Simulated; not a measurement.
# Geometry relaxation of Ni (part 1 of 3)

- system: Ni (I4₁/amd, 2 atoms in the cell)
- method: DFT, BLYP, plane waves (420 eV) with PAW, scalar-relativistic, spin-polarised

The structure was built on a prototype by a generator; it need not be a known phase. Figures and captions count atoms from 1; the log counts them from 0 in places.

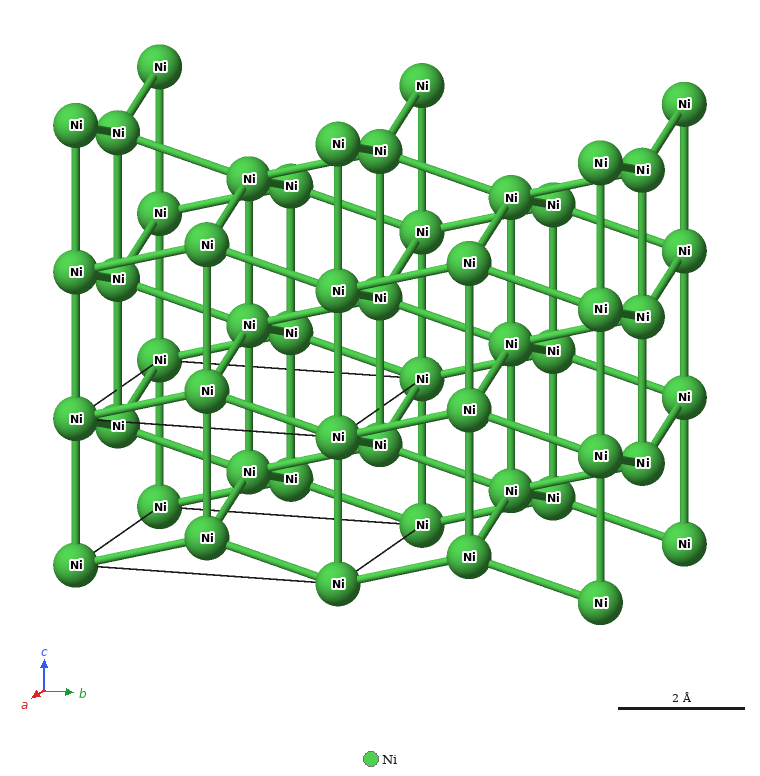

Fig. 1: The structure as given in the input (ball-and-stick view of the cell 2 times as large as that of the calculation, set on its symmetry axes, repeated 1 × 2 × 3, seen slightly off an axis). Near neighbours in the crystal (not all of them lie inside the picture): Ni has 6 Ni at 2.27 to 2.39 Å.

### Input
```yaml
crystal:
  lattice:
    - [-2.1910720922, 2.1910720922, 1.1963253623]
    - [2.1910720922, -2.1910720922, 1.1963253623]
    - [2.1910720922, 2.1910720922, -1.1963253623]
  atoms:
    - { symbol: Ni, position: [0.0, 0.0, 0.0], spin: 0.8 }
    - { symbol: Ni, position: [0.75, 0.25, 0.5], spin: 0.8 }
hamiltonian:
  xc: blyp
  pseudopotentials:
    kind: paw
    paw:
      Ni: "pseudopotentials/Ni.paw"
basis:
  ecutwfc: 420
  fft_grid_basis: typed
kpoints:
  mp_grid: { grid: [15, 15, 10], shift: [0, 0, 0] }
magnetization:
  spin_polarized: true
scf:
  occupations: { method: fermi_dirac, width: 0.05 }
relax:
  max_steps: 60
  f_tol: 0.01
  cell: {}
```

Launch command:
```bash
dft run input.yaml --threads 2 --pin off --max-ram 5120MiB --backend cpu --events-out ev --progress --plain --runs-dir out
```

### What the program printed
```
Warning: crystal.symmetry: narrowed to the stabiliser of the k-point mesh — unitary ops 16 → 4; excluded 12 operations that carry a point of the 15×15×10 mesh (shift [0, 0, 0]) off the mesh (the run samples exactly the mesh kpoints.mp_grid names, as under crystal.symmetry.detect: false, and its converged state has the mesh's symmetry, not the crystal's; ε∞, the Born charges and the force constants of a linear response (`dielectric:` by the response, `phonons.method: dfpt`) are averaged over those of the crystal's operations that the state keeps within a tolerance, where `mesh_tensors`, `unaveraged_element` or `gamma_mean_max_change_ev_ang2` stands beside them; a row that `dielectric.field_direction` solves alone is averaged likewise, with nothing beside; a Γ-centred mesh of equal divisions is mapped onto itself by every operation and keeps the whole group, as does a half-shifted one under kpoints.further_shifts: images)
Engine: dft, x86_64-unknown-linux-gnu
Pseudopotentials: kind: paw
Pseudopotential: Ni, paw, valence charge 18, recommended cutoff 420 eV (normal), [file]
Functional definition: BLYP
  parameter beta = 0.0042
  parameter a = 0.04918
  parameter b = 0.132
  parameter c = 0.2533
  parameter d = 0.349
  exchange = b88_x(beta = beta)
  correlation = lyp_c(a = a, b = b, c = c, d = d)
Crystal: 2 atoms, lattice volume = 22.973 Å³
Basis set: ecut = 420 eV, 451 PW (Γ), exchange–correlation on 48×48×48 points (8 copies of the dense FFT grid, shifted against one another)
Bands: 23, of which v1, the nominal top of the filled ones, is band 18 counted from 1 (17 counted from 0)
Symmetry: 4 space group operations
k-points: 608 of 2250
Non-local potential: Ni, projectors of the file, l = 0: 3, l = 1: 2, l = 2: 3, l = 3: 1
PAW form: soft (Blöchl's): semilocal exchange-correlation on the pseudo side does not see the compensation charge
PAW frozen core: Ni, regenerated for the run's functional, and the local potential with it (the file was generated under x = pbe(κ = 0.804, μ = 0.2195149727645171), c = pbe(β = 0.06672455060314922))
PAW one-centre angular grid: Ni, 590 points (default); XC on 64 Gauss nodes
Initial density: superposition of atomic densities (chi_scale 0.1, normalization cell)
Starting moments: Σ|m| = 1.6 μB on 2 of 2 sites
Initial wavefunctions: pseudopotential atomic-orbital guess
Functional: x = b88, c = lyp
iter 1 solved again at ethr=6.30e-4 eV; its pass at ethr=3.10e-3 eV (dr2=2.27e-1 eV) is discarded
SCF iter   1: F=—  HF=-11693.017416 eV  |F-HF|=—  |Δ(HF+E_count)|=         —  Δρ=3.99e-2 (↑1.14e-2 ↓3.99e-2)  dr2=2.28e-1  dr2_m=7.10e-2  M=1.584 μB ∫|m|=1.643 μB  β_m=0.30  ethr=6.30e-4  ⟨swp⟩=1.0  Hψ=143547  notcnv=0
Mixer restart at iter 1: flushing history
preconditioner: auto → none  [metal: Δε(μ)=0.000 eV  Ē_g=8.740 eV  σ=0.050 eV  W_gap=0.00  n_scr=8 (ndim 8)  ℏωp=34.6 eV  f_vac=0.000  D(μ)=3.68/eV (n_scr^D=54)  sad-step TF]
SCF iter   2: F=—  HF=-11693.618635 eV  |F-HF|=—  |Δ(HF+E_count)|=         —  Δρ=2.53e-2 (↑2.53e-2 ↓1.07e-2)  dr2=9.87e-2  dr2_m=2.94e-2  M=1.544 μB ∫|m|=1.617 μB  β_m=0.30  ethr=6.30e-4  ⟨swp⟩=2.1  Hψ=44294  notcnv=0
Mixer restart at iter 2: flushing history
SCF iter   3: F=—  HF=-11694.444813 eV  |F-HF|=—  |Δ(HF+E_count)|=   8.26e-1  Δρ=1.27e-2 (↑1.27e-2 ↓9.67e-3)  dr2=4.90e-2  dr2_m=4.88e-3  M=1.474 μB ∫|m|=1.559 μB  β_m=0.54  ethr=2.74e-4  ⟨swp⟩=2.5  Hψ=50702  notcnv=0
SCF iter   4: F=—  HF=-11695.541053 eV  |F-HF|=—  |Δ(HF+E_count)|=    1.10e0  Δρ=1.94e-2 (↑5.27e-3 ↓1.94e-2)  dr2=7.94e-2  dr2_m=1.42e-2  M=1.323 μB ∫|m|=1.428 μB  β_m=0.40  ethr=1.36e-4  ⟨swp⟩=2.7  Hψ=50704  notcnv=0  defer=10
SCF iter   5: F=-11695.613724 eV  HF=-11695.803777 eV  |F-HF|=1.90e-1  |Δ(HF+E_count)|=   2.63e-1  Δρ=2.28e-2 (↑2.28e-2 ↓1.24e-2)  dr2=1.44e-1  dr2_m=6.33e-3  M=1.246 μB ∫|m|=1.354 μB  β_m=0.77  ethr=1.36e-4  ⟨swp⟩=3.0  Hψ=67674  notcnv=0  defer=194
SCF iter   6: F=-11695.748366 eV  HF=-11695.746441 eV  |F-HF|=1.93e-3  |Δ(HF+E_count)|=   5.73e-2  Δρ=7.88e-3 (↑1.41e-3 ↓7.88e-3)  dr2=1.02e-2  dr2_m=2.83e-3  M=1.224 μB ∫|m|=1.328 μB  β_m=0.89  ethr=1.36e-4  ⟨swp⟩=2.7  Hψ=55910  notcnv=0  defer=206
SCF iter   7: F=-11695.753604 eV  HF=-11695.753399 eV  |F-HF|=2.05e-4  |Δ(HF+E_count)|=   6.96e-3  Δρ=1.09e-3 (↑2.88e-4 ↓1.09e-3)  dr2=1.26e-4  dr2_m=8.82e-5  M=1.191 μB ∫|m|=1.292 μB  β_m=0.92  ethr=2.83e-5  ⟨swp⟩=2.2  Hψ=48598  notcnv=0  defer=206
SCF iter   8: F=-11695.753662 eV  HF=-11695.753664 eV  |F-HF|=2.23e-6  |Δ(HF+E_count)|=   2.65e-4  Δρ=1.90e-4 (↑1.90e-4 ↓1.21e-4)  dr2=1.92e-6  dr2_m=4.82e-6  M=1.183 μB ∫|m|=1.283 μB  β_m=0.94  ethr=3.51e-7  ⟨swp⟩=2.0  Hψ=42011  notcnv=0  defer=206
SCF iter   9: F=-11695.753663 eV  HF=-11695.753664 eV  |F-HF|=5.82e-7  |Δ(HF+E_count)|=   4.43e-7  Δρ=3.33e-5 (↑2.48e-5 ↓3.33e-5)  dr2=7.59e-7  dr2_m=8.63e-8  M=1.182 μB ∫|m|=1.282 μB  β_m=0.84  ethr=5.34e-9  ⟨swp⟩=2.0  Hψ=48450  notcnv=0  defer=206
SCF iter  10: F=-11695.753663 eV  HF=-11695.753663 eV  |F-HF|=6.70e-8  |Δ(HF+E_count)|=   3.22e-7  Δρ=2.51e-5 (↑2.51e-5 ↓1.49e-5)  dr2=2.12e-7  dr2_m=7.67e-9  M=1.182 μB ∫|m|=1.282 μB  β_m=0.87  ethr=2.11e-9  ⟨swp⟩=2.0  Hψ=40021  notcnv=0  defer=206
SCF iter  11: F=-11695.753663 eV  HF=-11695.753663 eV  |F-HF|=1.28e-9  |Δ(HF+E_count)|=   4.36e-8  Δρ=6.49e-6 (↑1.37e-6 ↓6.49e-6)  dr2=3.97e-9  dr2_m=2.95e-9  M=1.182 μB ∫|m|=1.282 μB  β_m=0.93  ethr=5.90e-10  ⟨swp⟩=2.1  Hψ=38042  notcnv=0  defer=206
SCF iter  12: F=-11695.753663 eV  HF=-11695.753663 eV  |F-HF|=1.82e-12  |Δ(HF+E_count)|=   1.01e-9  Δρ=3.97e-7 (↑3.20e-7 ↓3.97e-7)  dr2=9.62e-12  dr2_m=1.79e-11  M=1.182 μB ∫|m|=1.282 μB  ethr=1.10e-11  ⟨swp⟩=2.0  Hψ=86680  notcnv=0
at 1 of the mixer's solves, the last at iteration 4, it left a direction of its history that read negative out of its fit and stepped the other way along it
SCF 1 converged in 12 iterations: F = -11695.753663 eV  dr2 = 9.62e-12
  greatest PAW one-centre occupation: 1.002 electrons in one spin orbital (limit 2), on the Ni atom at site 1 (counted from 0), in its partial waves of l = 1
relax step   1: F+E_penalty+E_count = -11695.75366336 eV  Δ(F+E_penalty+E_count) = +0.000e0 eV  max|allowed force component| = 2.512e-5 eV/Å  Δτ_max = 0.0000 Å  P = +16.266 GPa  Ω = 22.973 Å³  (12 SCF iters, dr2 threshold 1.00e-7 eV, accepted)
Crystal: 2 atoms, lattice volume = 24.019 Å³
Basis set: ecut = 420 eV, 477 PW (Γ), exchange–correlation on 48×48×48 points (8 copies of the dense FFT grid, shifted against one another)
Initial density: handed on by an earlier stage of this run
Starting moments: Σ|m| = 1.6 μB on 2 of 2 sites; this step starts from the density that it was given
Initial wavefunctions: those handed on with the density
iter 1 solved again at ethr=3.52e-5 eV; its pass at ethr=3.10e-3 eV (dr2=1.27e-2 eV) is discarded
SCF iter   1: F=—  HF=-11695.830986 eV  |F-HF|=—  |Δ(HF+E_count)|=         —  Δρ=8.46e-3 (↑8.46e-3 ↓2.06e-3)  dr2=1.32e-2  dr2_m=3.11e-3  M=1.224 μB ∫|m|=1.334 μB  β_m=0.30  ethr=3.52e-5  ⟨swp⟩=1.1  Hψ=144239  notcnv=0
preconditioner: auto → none  [metal: Δε(μ)=0.001 eV  Ē_g=9.182 eV  σ=0.050 eV  W_gap=0.01  n_scr=8 (ndim 8)  ℏωp=33.9 eV  f_vac=0.000  D(μ)=3.42/eV (n_scr^D=52)]
SCF iter   2: F=—  HF=-11695.826164 eV  |F-HF|=—  |Δ(HF+E_count)|=   4.82e-3  Δρ=4.08e-3 (↑2.24e-3 ↓4.08e-3)  dr2=5.36e-4  dr2_m=2.05e-3  M=1.231 μB ∫|m|=1.341 μB  β_m=0.31  ethr=3.52e-5  ⟨swp⟩=2.0  Hψ=45257  notcnv=0
SCF iter   3: F=—  HF=-11695.827189 eV  |F-HF|=—  |Δ(HF+E_count)|=   1.03e-3  Δρ=2.85e-3 (↑2.85e-3 ↓2.54e-3)  dr2=5.99e-5  dr2_m=1.56e-3  M=1.237 μB ∫|m|=1.347 μB  β_m=0.59  ethr=1.49e-6  ⟨swp⟩=2.1  Hψ=50529  notcnv=0
SCF iter   4: F=—  HF=-11695.829846 eV  |F-HF|=—  |Δ(HF+E_count)|=   2.66e-3  Δρ=2.47e-3 (↑7.39e-4 ↓2.47e-3)  dr2=4.63e-4  dr2_m=5.11e-4  M=1.253 μB ∫|m|=1.363 μB  β_m=0.71  ethr=1.66e-7  ⟨swp⟩=2.2  Hψ=43942  notcnv=0
SCF iter   5: F=—  HF=-11695.831199 eV  |F-HF|=—  |Δ(HF+E_count)|=   1.35e-3  Δρ=6.21e-4 (↑1.83e-4 ↓6.21e-4)  dr2=2.91e-5  dr2_m=3.32e-5  M=1.270 μB ∫|m|=1.382 μB  β_m=0.86  ethr=1.66e-7  ⟨swp⟩=2.8  Hψ=56737  notcnv=0
SCF iter   6: F=—  HF=-11695.831299 eV  |F-HF|=—  |Δ(HF+E_count)|=   9.98e-5  Δρ=5.58e-5 (↑2.02e-5 ↓5.58e-5)  dr2=1.43e-7  dr2_m=3.01e-7  M=1.276 μB ∫|m|=1.388 μB  β_m=0.93  ethr=8.08e-8  ⟨swp⟩=2.0  Hψ=49030  notcnv=0
SCF iter   7: F=—  HF=-11695.831299 eV  |F-HF|=—  |Δ(HF+E_count)|=   6.41e-7  Δρ=4.73e-6 (↑3.78e-6 ↓4.73e-6)  dr2=3.74e-9  dr2_m=1.15e-9  M=1.276 μB ∫|m|=1.388 μB  β_m=0.89  ethr=3.99e-10  ⟨swp⟩=2.1  Hψ=50856  notcnv=0
SCF iter   8: F=-11695.831299 eV  HF=-11695.831299 eV  |F-HF|=6.32e-9  |Δ(HF+E_count)|=   2.16e-9  Δρ=5.11e-6 (↑2.22e-6 ↓5.11e-6)  dr2=7.80e-9  dr2_m=5.30e-10  M=1.276 μB ∫|m|=1.388 μB  ethr=1.04e-11  ⟨swp⟩=1.5  Hψ=84650  notcnv=0
SCF 2 converged in 8 iterations: F = -11695.831299 eV  dr2 = 7.80e-9
relax step   2: F+E_penalty+E_count = -11695.83129920 eV  Δ(F+E_penalty+E_count) = -7.764e-2 eV  max|allowed force component| = 3.913e-5 eV/Å  Δτ_max = 0.0000 Å  P = +7.871 GPa  Ω = 24.019 Å³  energy of the carried Pulay correction = -4.462e-4 eV  (8 SCF iters, dr2 threshold 2.00e-7 eV, accepted)
[... from here on the SCF iterations and repeated set-up lines of each step are left out, up to the last step ...]
SCF 3 converged in 10 iterations: F = -11695.859896 eV  dr2 = 1.46e-9
relax step   3: F+E_penalty+E_count = -11695.85989561 eV  Δ(F+E_penalty+E_count) = -2.860e-2 eV  max|allowed force component| = 6.062e-4 eV/Å  Δτ_max = 0.0000 Å  P = +0.993 GPa  Ω = 25.090 Å³  energy of the carried Pulay correction = -8.827e-4 eV  (10 SCF iters, dr2 threshold 2.00e-7 eV, accepted)
SCF 4 converged in 8 iterations: F = -11695.860414 eV  dr2 = 5.78e-8
relax step   4: F+E_penalty+E_count = -11695.86041430 eV  Δ(F+E_penalty+E_count) = -5.187e-4 eV  max|allowed force component| = 7.919e-4 eV/Å  Δτ_max = 0.0001 Å  P = +0.076 GPa  Ω = 25.252 Å³  energy of the carried Pulay correction = -9.474e-4 eV  (8 SCF iters, dr2 threshold 2.00e-7 eV, accepted)
SCF 5 converged in 6 iterations: F = -11695.860418 eV  dr2 = 2.91e-8
relax step   5: F+E_penalty+E_count = -11695.86041843 eV  Δ(F+E_penalty+E_count) = -4.136e-6 eV  max|allowed force component| = 9.776e-4 eV/Å  Δτ_max = 0.0001 Å  P = -0.007 GPa  Ω = 25.267 Å³  energy of the carried Pulay correction = -9.533e-4 eV  (6 SCF iters, dr2 threshold 4.25e-8 eV, accepted)
SCF 6 converged in 7 iterations: F = -11695.860434 eV  dr2 = 4.77e-9
relax step   6: F+E_penalty+E_count = -11695.86043400 eV  Δ(F+E_penalty+E_count) = -1.557e-5 eV  max|allowed force component| = 2.394e-3 eV/Å  Δτ_max = 0.0007 Å  P = -0.058 GPa  Ω = 25.276 Å³  energy of the carried Pulay correction = -9.567e-4 eV  (7 SCF iters, dr2 threshold 7.35e-9 eV, accepted)
SCF 7 converged in 7 iterations: F = -11695.860678 eV  dr2 = 2.95e-9
relax step   7: F+E_penalty+E_count = -11695.86067775 eV  Δ(F+E_penalty+E_count) = -2.437e-4 eV  max|allowed force component| = 6.881e-3 eV/Å  Δτ_max = 0.0023 Å  P = -0.160 GPa  Ω = 25.293 Å³  energy of the carried Pulay correction = -9.635e-4 eV  (7 SCF iters, dr2 threshold 6.25e-8 eV, accepted)
SCF 8 converged in 9 iterations: F = -11695.883304 eV  dr2 = 1.21e-8
relax step   8: F+E_penalty+E_count = -11695.88330380 eV  Δ(F+E_penalty+E_count) = -2.263e-2 eV  max|allowed force component| = 5.561e-2 eV/Å  Δτ_max = 0.0258 Å  P = -0.932 GPa  Ω = 25.324 Å³  energy of the carried Pulay correction = -9.756e-4 eV  (9 SCF iters, dr2 threshold 2.00e-7 eV, accepted)
SCF 9 converged in 9 iterations: F = -11695.926633 eV  dr2 = 3.14e-8
relax step   9: F+E_penalty+E_count = -11695.92663310 eV  Δ(F+E_penalty+E_count) = -4.333e-2 eV  max|allowed force component| = 8.925e-2 eV/Å  Δτ_max = 0.0192 Å  P = -1.677 GPa  Ω = 25.219 Å³  energy of the carried Pulay correction = -9.345e-4 eV  (9 SCF iters, dr2 threshold 2.00e-7 eV, accepted)
SCF 10 converged in 8 iterations: F = -11695.977020 eV  dr2 = 6.77e-8
relax step  10: F+E_penalty+E_count = -11695.97702014 eV  Δ(F+E_penalty+E_count) = -5.039e-2 eV  max|allowed force component| = 6.790e-2 eV/Å  Δτ_max = 0.0160 Å  P = -1.743 GPa  Ω = 24.916 Å³  energy of the carried Pulay correction = -8.142e-4 eV  (8 SCF iters, dr2 threshold 2.00e-7 eV, accepted)
SCF 11 converged in 8 iterations: F = -11696.034347 eV  dr2 = 6.74e-9
relax step  11: F+E_penalty+E_count = -11696.03434663 eV  Δ(F+E_penalty+E_count) = -5.733e-2 eV  max|allowed force component| = 2.056e-3 eV/Å  Δτ_max = 0.0064 Å  P = -1.302 GPa  Ω = 24.457 Å³  energy of the carried Pulay correction = -6.298e-4 eV  (8 SCF iters, dr2 threshold 2.00e-7 eV, accepted)
SCF 12 converged in 8 iterations: F = -11696.097014 eV  dr2 = 4.26e-8
relax step  12: F+E_penalty+E_count = -11696.09701377 eV  Δ(F+E_penalty+E_count) = -6.267e-2 eV  max|allowed force component| = 4.512e-2 eV/Å  Δτ_max = 0.0021 Å  P = -1.075 GPa  Ω = 23.947 Å³  energy of the carried Pulay correction = -4.208e-4 eV  (8 SCF iters, dr2 threshold 2.00e-7 eV, accepted)
SCF 13 converged in 9 iterations: F = -11696.127074 eV  dr2 = 1.22e-9
relax step  13: F+E_penalty+E_count = -11696.12707430 eV  Δ(F+E_penalty+E_count) = -3.006e-2 eV  max|allowed force component| = 2.565e-2 eV/Å  Δτ_max = 0.0085 Å  P = +1.117 GPa  Ω = 23.236 Å³  energy of the carried Pulay correction = -1.203e-4 eV  (9 SCF iters, dr2 threshold 2.00e-7 eV, accepted)
SCF 14 converged in 8 iterations: F = -11696.127942 eV  dr2 = 2.74e-9
relax step  14: F+E_penalty+E_count = -11696.12794239 eV  Δ(F+E_penalty+E_count) = -8.681e-4 eV  max|allowed force component| = 7.088e-3 eV/Å  Δτ_max = 0.0020 Å  P = -0.665 GPa  Ω = 23.411 Å³  energy of the carried Pulay correction = -1.963e-4 eV  (8 SCF iters, dr2 threshold 2.00e-7 eV, accepted)
SCF 15 converged in 7 iterations: F = -11696.128449 eV  dr2 = 6.30e-8
relax step  15: F+E_penalty+E_count = -11696.12844919 eV  Δ(F+E_penalty+E_count) = -5.068e-4 eV  max|allowed force component| = 6.733e-4 eV/Å  Δτ_max = 0.0016 Å  P = +0.302 GPa  Ω = 23.348 Å³  energy of the carried Pulay correction = -1.689e-4 eV  (7 SCF iters, dr2 threshold 2.00e-7 eV, accepted)
SCF 16 converged in 6 iterations: F = -11696.128459 eV  dr2 = 4.11e-8
relax step  16: F+E_penalty+E_count = -11696.12845882 eV  Δ(F+E_penalty+E_count) = -9.629e-6 eV  max|allowed force component| = 3.307e-4 eV/Å  Δτ_max = 0.0001 Å  P = -0.107 GPa  Ω = 23.386 Å³  energy of the carried Pulay correction = -1.852e-4 eV  (6 SCF iters, dr2 threshold 2.00e-7 eV, accepted)
SCF 17 converged in 6 iterations: F = -11696.128474 eV  dr2 = 5.66e-9
relax step  17: F+E_penalty+E_count = -11696.12847405 eV  Δ(F+E_penalty+E_count) = -1.523e-5 eV  max|allowed force component| = 3.574e-5 eV/Å  Δτ_max = 0.0001 Å  P = +0.002 GPa  Ω = 23.375 Å³  energy of the carried Pulay correction = -1.805e-4 eV  (6 SCF iters, dr2 threshold 1.26e-7 eV, accepted)
SCF 18 converged in 11 iterations: F = -11696.214820 eV  dr2 = 4.96e-12
relax step  18: F+E_penalty+E_count = -11696.21482006 eV  Δ(F+E_penalty+E_count) = -8.635e-2 eV  max|allowed force component| = 9.000e-3 eV/Å  Δτ_max = 0.0000 Å  P = +5.956 GPa  Ω = 23.375 Å³  stress off target by 1.20e1 GPa  SCF on the basis re-selected at this cell (its energy is not comparable with the rows above)  (11 SCF iters)
SCF 19 converged in 9 iterations: F = -11696.254879 eV  dr2 = 1.20e-10
relax step  19: F+E_penalty+E_count = -11696.25487945 eV  Δ(F+E_penalty+E_count) = -4.006e-2 eV  max|allowed force component| = 5.114e-2 eV/Å  Δτ_max = 0.0011 Å  P = +2.781 GPa  Ω = 23.749 Å³  energy of the carried Pulay correction = -1.593e-4 eV  (9 SCF iters, dr2 threshold 2.00e-7 eV, accepted)
SCF 20 converged in 8 iterations: F = -11696.268692 eV  dr2 = 2.28e-8
relax step  20: F+E_penalty+E_count = -11696.26869232 eV  Δ(F+E_penalty+E_count) = -1.381e-2 eV  max|allowed force component| = 9.904e-4 eV/Å  Δτ_max = 0.0034 Å  P = +0.234 GPa  Ω = 24.100 Å³  energy of the carried Pulay correction = -3.532e-4 eV  (8 SCF iters, dr2 threshold 2.00e-7 eV, accepted)
SCF 21 converged in 8 iterations: F = -11696.269054 eV  dr2 = 4.28e-9
relax step  21: F+E_penalty+E_count = -11696.26905392 eV  Δ(F+E_penalty+E_count) = -3.616e-4 eV  max|allowed force component| = 3.839e-4 eV/Å  Δτ_max = 0.0000 Å  P = -0.014 GPa  Ω = 24.129 Å³  energy of the carried Pulay correction = -3.684e-4 eV  (8 SCF iters, dr2 threshold 2.00e-7 eV, accepted)
SCF 22 converged in 4 iterations: F = -11696.269058 eV  dr2 = 3.75e-9
relax step  22: F+E_penalty+E_count = -11696.26905849 eV  Δ(F+E_penalty+E_count) = -4.568e-6 eV  max|allowed force component| = 1.608e-5 eV/Å  Δτ_max = 0.0000 Å  P = -0.002 GPa  Ω = 24.126 Å³  energy of the carried Pulay correction = -3.662e-4 eV  (4 SCF iters, dr2 threshold 1.08e-8 eV, accepted)
SCF 23 converged in 12 iterations: F = -11696.270208 eV  dr2 = 1.06e-12
relax step  23: F+E_penalty+E_count = -11696.27020773 eV  Δ(F+E_penalty+E_count) = -1.149e-3 eV  max|allowed force component| = 4.523e-4 eV/Å  Δτ_max = 0.0000 Å  P = +0.100 GPa  Ω = 24.126 Å³  stress off target by 1.70e-1 GPa  SCF on the basis re-selected at this cell (its energy is not comparable with the rows above)  (12 SCF iters)
SCF 24 converged in 7 iterations: F = -11696.270297 eV  dr2 = 6.41e-9
relax step  24: F+E_penalty+E_count = -11696.27029666 eV  Δ(F+E_penalty+E_count) = -8.892e-5 eV  max|allowed force component| = 6.135e-5 eV/Å  Δτ_max = 0.0000 Å  P = +0.008 GPa  Ω = 24.140 Å³  energy of the carried Pulay correction = -6.178e-6 eV  (7 SCF iters, dr2 threshold 7.25e-8 eV, accepted)
SCF 25 converged in 9 iterations: F = -11696.270302 eV  dr2 = 2.91e-13
relax step  25: F+E_penalty+E_count = -11696.27030157 eV  Δ(F+E_penalty+E_count) = -4.914e-6 eV  max|allowed force component| = 9.190e-4 eV/Å  Δτ_max = 0.0001 Å  P = +0.005 GPa  Ω = 24.141 Å³  energy of the carried Pulay correction = -6.629e-6 eV  (9 SCF iters, accepted)
iter 1 solved again at ethr=1.97e-9 eV; its pass at ethr=3.10e-3 eV (dr2=7.11e-7 eV) is discarded
```

The BLYP relaxation behind this (2 atoms in its input) took 7.4 min of wall time on 2 threads of Intel Xeon Platinum 8488C (Sapphire Rapids). The host was shared, and the program was a development build.
